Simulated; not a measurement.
LaGaO3

```
La Ga O
1.0
     3.87815    0.00000    0.00000
     0.00000    3.87815    0.00000
     0.00000    0.00000    3.72303
La Ga O
1 1 3
Direct
  0.00000 0.00000 0.00000
  0.50000 0.50000 0.50000
  0.50000 0.50000 0.00000
  0.50000 0.00000 0.50000
  0.00000 0.50000 0.50000
```

Space group P4/mmm; started from the cubic perovskite prototype, which need not be the ambient phase; changed on purpose from its base cell (uniaxial z strain -4.0%); computed pressure about 14 GPa in this cell.

These are results of DFT, PBE, plane waves, PAW, not measurements.

What will maps of the valence pseudo-density and electron localisation function show?

Answer. La–O (2.69 Å): the density is about 0.26 e/Å³ at the midpoint; the ELF is about 0.15 at the midpoint: a largely ionic contact.
Ga–O (1.94 Å): ρ is about 0.68 e/Å³ halfway; the ELF peaks at about 0.80 in the valence shell of O, 0.6 Å from its nucleus, and is about 0.30 at the midpoint: no shared electron pair shows on this line.

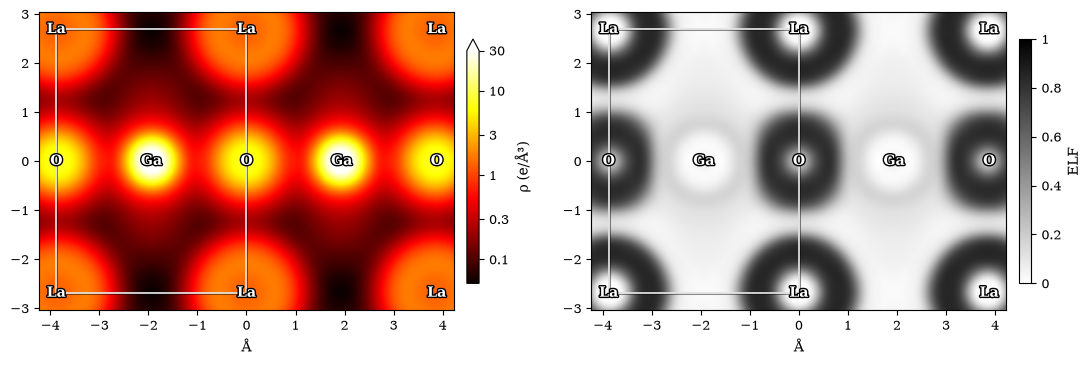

Computed valence pseudo-density and electron localisation function on the (011) plane of the conventional cell, in this order. 

The density is the valence pseudo-density of a PAW calculation; it isn't the true density close to the nuclei.

The PBE single point behind this (5 atoms in its input) needed 7.5 s on 2 threads (processor not recorded). The command was `dft run input.yaml --threads 2 --pin off --max-ram 2211MiB --backend cpu --events-out ev --progress --plain --runs-dir out`. The program was a development build.
